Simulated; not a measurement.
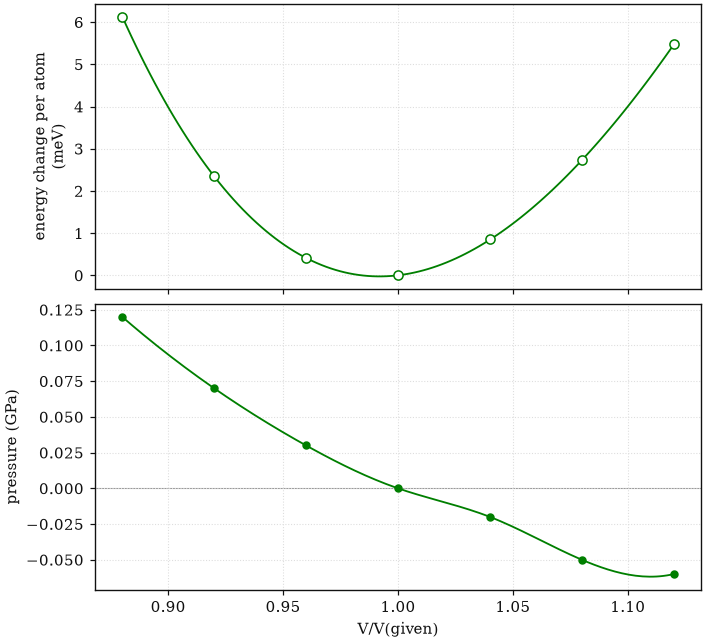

Plotted: energy change per atom and pressure against V/V(given) for Rb, space group Fd-3m (No. 227).

Cell as given: a = 7.805 Å, b = 7.805 Å, c = 7.805 Å, α = 60.00°, β = 60.00°, γ = 60.00°; 2 atoms.

Method: plane-wave DFT, scalar-relativistic PAW made under PBE with cores redone for the functional, no dispersion; the given relaxed cell is scaled uniformly, energy at zero smearing counts from the unscaled cell, pressure at the given Fermi-Dirac smearing is positive in compression. Level: BLYP, no spin polarisation.

| setting | value |
| --- | --- |
| wave cutoff | 420 eV |
| smearing width | 0.1 eV |
| k mesh | 6×6×6 |

V(given) is 168.11 Å³/atom; the printed pressures vanish at a volume slightly off the minimum of the energy fit, as a finite basis (Pulay stress) and smearing make them.

What equilibrium volume and bulk modulus follow from the curve?

A third-order Birch–Murnaghan fit gives V0 = 166.75 Å³/atom, B0 = 0.769 GPa and B′ = 3.8.

What does the pressure do across the range?

It falls from 0.12 GPa at V/V(given) 0.88 to −0.06 GPa at 1.12, and changes sign near 1.00.

Run times: 7 timed runs behind this (BLYP equation of state; inputs of 2 atoms) needed 2.1 to 3.5 s of wall time each (median 2.2 s), on 2 threads of Arm Neoverse V1. The hosts were shared, so the times are rough. The program was a development build.
